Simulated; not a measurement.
Geometry relaxation, with input and output: Ti2B3 (part 1 of 2)

System: Ti2B3 (P4mm, 5 atoms in the cell).
Method: DFT PBE, scalar-relativistic, plane waves, PAW, no spin polarisation.

The structure was made by a generator, so it may or may not be a known phase.

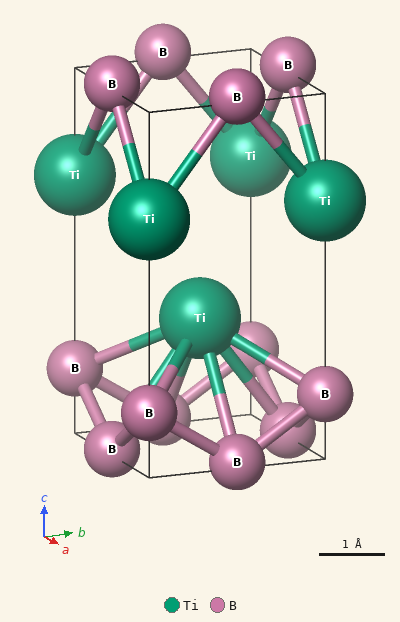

Figure 1. The structure as given in the input (ball-and-stick view of the cell of the calculation, seen slightly off an axis). An atom can appear more than once, as a periodic image.

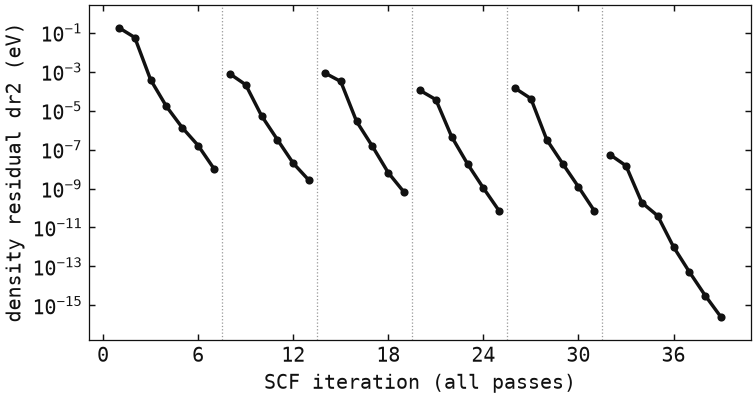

Figure 2. Convergence of the self-consistent field: density residual dr2 against the SCF iteration. The dotted lines part the SCF passes of the relaxation: geometry steps, rejected trials and re-solves on a re-selected basis. The 6 passes take 6 to 8 iterations each, 39 in all.

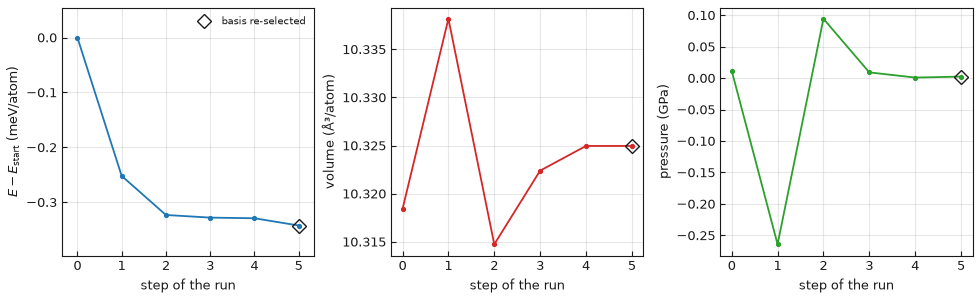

Figure 3. Progress of the relaxation, step by step (the first geometry is step 0 here and step 1 in the log).

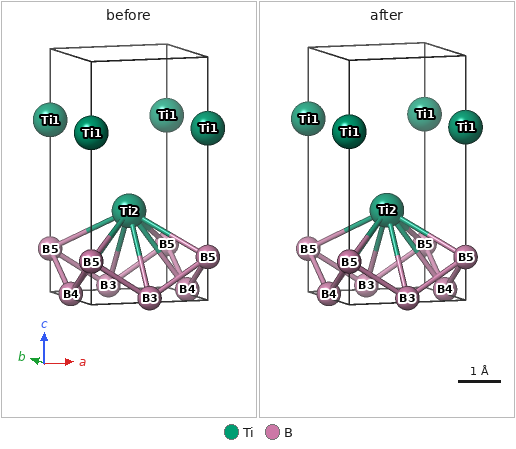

Figure 4. Before (left) and after (right) the relaxation, at one scale (ball-and-stick view of the cell of the calculation, seen slightly off an axis). B5 moves most relative to the cell: 0.009 Å. By element the largest moves are B 0.009 Å, Ti 0.004 Å. Cell: a = b 2.965 → 2.958 Å (−0.3 %), c 5.867 → 5.900 Å (+0.6 %). Volume +0.1 %. Among the contacts that change: Ti2–B3 2.451 → 2.460 Å, B3–B5 1.755 → 1.750 Å. The space group stays P4mm (No. 99). The energy falls by 0.3 meV per atom in 4 geometry steps. The largest force component goes from 0.08 to 0.0015 eV/Å. The pressure goes from 0.01 to 0.00 GPa. A last SCF at the same geometry on a re-selected plane-wave basis shifts the energy by next to nothing (0.0 meV per atom). (Atoms are counted from 1 in the order of the input.)

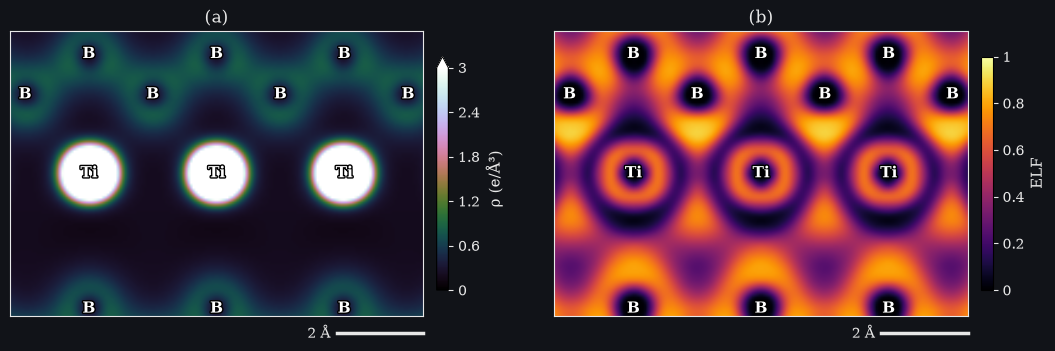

Figure 5. (a) valence pseudo-density; (b) electron localisation function on the (010) plane of the conventional cell. Ti–B (2.35 Å): ρ is about 0.36 e/Å³ halfway; the ELF is about 0.30 at the midpoint. Away from the nuclei the density in this plane falls to 0.15 e/Å³ at its lowest.  The strong features right at Ti lie inside the PAW spheres (semicore, d or f shells) and say nothing about bonding. The plotted fields are those of the smooth pseudo-waves, so they aren't physical inside the PAW spheres.

The input and output of the run follow.

**The input**
```yaml
crystal:
  lattice:
    - [2.9654739643, 0.0, 0.0]
    - [0.0, 2.9654739643, 0.0]
    - [0.0, 0.0, 5.8667102579]
  atoms:
    - { symbol: Ti, position: [0.0, 0.0, 0.7070160467] }
    - { symbol: Ti, position: [0.5, 0.5, 0.3501186749] }
    - { symbol: B, position: [0.5, 0.0, 0.0175569976] }
    - { symbol: B, position: [0.0, 0.5, 0.0175569976] }
    - { symbol: B, position: [0.0, 0.0, 0.1777512032] }
basis:
  ecutwfc: 420
kpoints:
  mp_grid: { grid: [12, 12, 6] }
hamiltonian:
  xc: pbe
scf:
  occupations: { method: gaussian, width: 0.1 }
output:
  forces: true
  stress: true
  eigenvalues: true
  write_density: true
  write_potential: true
  elf: true
  volumetric_format: npy
relax:
  adjacent_minimum: "off"
  f_tol: 0.01
  max_steps: 80
  cell: { stress_tol: 0.05 }
```

Launched with:
```bash
dft run input.yaml --threads 1 --pin off --max-ram 2560MiB --backend cpu --events-out ev --progress --plain --runs-dir out
```

**Log**
```
Engine: dft, x86_64-unknown-linux-gnu
Pseudopotentials: kind: paw
Pseudopotential: Ti, paw, valence charge 12, recommended cutoff 420 eV (normal), Ti.paw
Pseudopotential: B, paw, valence charge 3, recommended cutoff 420 eV (normal), B.paw
Functional definition: PBE
  parameter kappa = 0.804
  parameter beta = 0.06672455060314922
  exchange = pbe_x(kappa = kappa, mu = beta*pi^2/3)
  correlation = pbe_c(beta = beta)
Crystal: 5 atoms, lattice volume = 51.592 Å³
Basis set: ecut = 420 eV, 975 PW (Γ), exchange–correlation on 40×40×80 points (8 copies of the dense FFT grid, shifted against one another)
Bands: 22, of which v1, the nominal top of the filled ones, is band 17 counted from 1 (16 counted from 0)
Symmetry: 8 space group operations
Space group: P4mm (ITA 99), of the structure as read, at distance tolerance 3.7e-5 Å
k-points: 112 of 864 (time reversal used)
Non-local potential: Ti, projectors of the file, l = 0: 3, l = 1: 2, l = 2: 3, l = 3: 1
Non-local potential: B, projectors of the file, l = 0: 2, l = 1: 2, l = 2: 1
PAW form: soft (Blöchl's): semilocal exchange-correlation on the pseudo side does not see the compensation charge
PAW one-centre angular grid: Ti, 590 points (default); XC on 64 Gauss nodes
PAW one-centre angular grid: B, 110 points (default); XC on 64 Gauss nodes
Initial density: superposition of atomic densities (neutral atoms: chi_scale 0, normalization atom), corrected by the library's trained network
Initial wavefunctions: pseudopotential atomic-orbital guess
Functional: x = pbe(κ = 0.804, μ = 0.2195149727645171), c = pbe(β = 0.06672455060314922)
SCF iter   1: F=—  HF=-5467.829587 eV  |F-HF|=—  |Δ(HF+E_count)|=         —  Δρ=1.08e-2  dr2=1.80e-1  ethr=1.77e-3  ⟨swp⟩=4.7  Hψ=10675  notcnv=0
preconditioner: auto → Kerker (q_TF=auto, 2.532 Å⁻¹)  [metal: Δε(μ)=0.006 eV  Ē_g=6.463 eV  σ=0.100 eV  W_gap=0.03  n_scr=16 (ndim 8)  ℏωp=21.3 eV  f_vac=0.000  D(μ)=3.10/eV (n_scr^D=38)]
SCF iter   2: F=—  HF=-5467.818612 eV  |F-HF|=—  |Δ(HF+E_count)|=   1.10e-2  Δρ=5.93e-3  dr2=5.66e-2  ethr=5.45e-4  ⟨swp⟩=1.0  Hψ=3360  notcnv=0
SCF iter   3: F=—  HF=-5467.813333 eV  |F-HF|=—  |Δ(HF+E_count)|=   5.28e-3  Δρ=7.08e-4  dr2=3.83e-4  ethr=1.71e-4  ⟨swp⟩=1.7  Hψ=2746  notcnv=0
SCF iter   4: F=—  HF=-5467.813307 eV  |F-HF|=—  |Δ(HF+E_count)|=   2.57e-5  Δρ=1.89e-4  dr2=1.63e-5  ethr=1.16e-6  ⟨swp⟩=2.0  Hψ=3251  notcnv=0
SCF iter   5: F=—  HF=-5467.813449 eV  |F-HF|=—  |Δ(HF+E_count)|=   1.42e-4  Δρ=5.10e-5  dr2=1.32e-6  ethr=4.95e-8  ⟨swp⟩=2.2  Hψ=4037  notcnv=0
SCF iter   6: F=—  HF=-5467.813449 eV  |F-HF|=—  |Δ(HF+E_count)|=   9.43e-8  Δρ=1.37e-5  dr2=1.61e-7  ethr=4.00e-9  ⟨swp⟩=2.8  Hψ=4140  notcnv=0
SCF iter   7: F=-5467.813449 eV  HF=-5467.813449 eV  |F-HF|=6.22e-9  |Δ(HF+E_count)|=   1.51e-8  Δρ=4.30e-6  dr2=1.04e-8  ethr=3.03e-10  ⟨swp⟩=10.1  Hψ=14787  notcnv=0
SCF 1 converged in 7 iterations: F = -5467.813449 eV  dr2 = 1.04e-8
  greatest PAW one-centre occupation: 0.999 electrons in one spin orbital (limit 2), on the Ti atom at site 0 (counted from 0), in its partial waves of l = 0
relax step   1: F+E_penalty+E_count = -5467.81344852 eV  Δ(F+E_penalty+E_count) = +0.000e0 eV  max|allowed force component| = 8.046e-2 eV/Å  Δτ_max = 0.0000 Å  P = +0.012 GPa  Ω = 51.592 Å³  (7 SCF iters, dr2 threshold 1.00e-7 eV, accepted)
Crystal: 5 atoms, lattice volume = 51.691 Å³
Basis set: ecut = 420 eV, 983 PW (Γ), exchange–correlation on 40×40×80 points (8 copies of the dense FFT grid, shifted against one another)
Initial density: handed on by an earlier stage of this run
Initial wavefunctions: those handed on with the density
iter 1 solved again at ethr=2.28e-6 eV; its pass at ethr=3.10e-3 eV (dr2=7.54e-4 eV) is discarded
SCF iter   1: F=—  HF=-5467.814680 eV  |F-HF|=—  |Δ(HF+E_count)|=         —  Δρ=9.76e-4  dr2=7.74e-4  ethr=2.28e-6  ⟨swp⟩=2.0  Hψ=13947  notcnv=0
preconditioner: auto → Kerker (q_TF=auto, 2.532 Å⁻¹)  [metal: Δε(μ)=0.004 eV  Ē_g=6.498 eV  σ=0.100 eV  W_gap=0.02  n_scr=16 (ndim 8)  ℏωp=21.3 eV  f_vac=0.000  D(μ)=3.21/eV (n_scr^D=38)]
SCF iter   2: F=—  HF=-5467.814604 eV  |F-HF|=—  |Δ(HF+E_count)|=   7.65e-5  Δρ=4.98e-4  dr2=2.13e-4  ethr=2.28e-6  ⟨swp⟩=1.0  Hψ=2464  notcnv=0
SCF iter   3: F=—  HF=-5467.814711 eV  |F-HF|=—  |Δ(HF+E_count)|=   1.07e-4  Δρ=8.19e-5  dr2=5.46e-6  ethr=6.47e-7  ⟨swp⟩=1.1  Hψ=2471  notcnv=0
iter 4 did not close the SCF: its close was put off for the readings that it lacked (scf_convergence_deferred on its scf_iter line)
SCF iter   4: F=-5467.814709 eV  HF=-5467.814709 eV  |F-HF|=1.68e-7  |Δ(HF+E_count)|=   1.48e-6  Δρ=2.11e-5  dr2=3.24e-7  ethr=1.65e-8  ⟨swp⟩=2.4  Hψ=3205  notcnv=0
iter 5 did not close the SCF: its close was put off for the readings that it lacked (scf_convergence_deferred on its scf_iter line)
SCF iter   5: F=-5467.814709 eV  HF=-5467.814709 eV  |F-HF|=1.10e-8  |Δ(HF+E_count)|=   6.25e-8  Δρ=6.35e-6  dr2=1.99e-8  ethr=9.82e-10  ⟨swp⟩=2.2  Hψ=3183  notcnv=0
SCF iter   6: F=-5467.814709 eV  HF=-5467.814709 eV  |F-HF|=1.70e-9  |Δ(HF+E_count)|=   2.34e-9  Δρ=2.04e-6  dr2=2.61e-9  ethr=6.04e-11  ⟨swp⟩=5.5  Hψ=14508  notcnv=0
SCF 2 converged in 6 iterations: F = -5467.814709 eV  dr2 = 2.61e-9
relax step   2: F+E_penalty+E_count = -5467.81470908 eV  Δ(F+E_penalty+E_count) = -1.261e-3 eV  max|allowed force component| = 6.544e-2 eV/Å  Δτ_max = 0.0041 Å  P = -0.264 GPa  Ω = 51.691 Å³  energy of the carried Pulay correction = -9.514e-5 eV  (6 SCF iters, dr2 threshold 5.00e-7 eV, accepted)
Crystal: 5 atoms, lattice volume = 51.574 Å³
iter 1 solved again at ethr=2.59e-6 eV; its pass at ethr=3.10e-3 eV (dr2=8.54e-4 eV) is discarded
SCF iter   1: F=—  HF=-5467.815084 eV  |F-HF|=—  |Δ(HF+E_count)|=         —  Δρ=7.32e-4  dr2=8.50e-4  ethr=2.59e-6  ⟨swp⟩=1.1  Hψ=11744  notcnv=0
preconditioner: auto → Kerker (q_TF=auto, 2.533 Å⁻¹)  [metal: Δε(μ)=0.017 eV  Ē_g=6.510 eV  σ=0.100 eV  W_gap=0.10  n_scr=16 (ndim 8)  ℏωp=21.3 eV  f_vac=0.000  D(μ)=3.15/eV (n_scr^D=38)]
SCF iter   2: F=—  HF=-5467.814990 eV  |F-HF|=—  |Δ(HF+E_count)|=   9.45e-5  Δρ=4.13e-4  dr2=3.13e-4  ethr=2.58e-6  ⟨swp⟩=1.0  Hψ=2464  notcnv=0
SCF iter   3: F=—  HF=-5467.814933 eV  |F-HF|=—  |Δ(HF+E_count)|=   5.72e-5  Δρ=5.46e-5  dr2=2.77e-6  ethr=9.48e-7  ⟨swp⟩=2.0  Hψ=2875  notcnv=0
SCF iter   4: F=—  HF=-5467.815065 eV  |F-HF|=—  |Δ(HF+E_count)|=   1.32e-4  Δρ=1.58e-5  dr2=1.46e-7  ethr=8.23e-10  ⟨swp⟩=7.4  Hψ=16240  notcnv=0
iter 5 did not close the SCF: its close was put off for the readings that it lacked (scf_convergence_deferred on its scf_iter line)
SCF iter   5: F=-5467.815065 eV  HF=-5467.815065 eV  |F-HF|=1.64e-9  |Δ(HF+E_count)|=   1.49e-8  Δρ=3.74e-6  dr2=6.45e-9  ethr=4.42e-10  ⟨swp⟩=2.5  Hψ=3615  notcnv=0
SCF iter   6: F=-5467.815065 eV  HF=-5467.815065 eV  |F-HF|=3.28e-10  |Δ(HF+E_count)|=  5.53e-10  Δρ=1.06e-6  dr2=6.43e-10  ethr=1.95e-11  ⟨swp⟩=4.9  Hψ=12845  notcnv=0
SCF 3 converged in 6 iterations: F = -5467.815065 eV  dr2 = 6.43e-10
relax step   3: F+E_penalty+E_count = -5467.81506482 eV  Δ(F+E_penalty+E_count) = -3.557e-4 eV  max|allowed force component| = 3.015e-2 eV/Å  Δτ_max = 0.0041 Å  P = +0.094 GPa  Ω = 51.574 Å³  energy of the carried Pulay correction = +1.772e-5 eV  (6 SCF iters, dr2 threshold 2.72e-7 eV, accepted)
Crystal: 5 atoms, lattice volume = 51.612 Å³
iter 1 solved again at ethr=3.36e-7 eV; its pass at ethr=3.10e-3 eV (dr2=1.11e-4 eV) is discarded
```

Cost: the PBE cell relaxation behind this (5 atoms in its input) took 2.9 min of wall time on one thread of Intel Xeon at 2.5 GHz (Skylake/Cascade Lake), with a peak memory of 0.47 GiB. The host was shared, and the program was a development build.
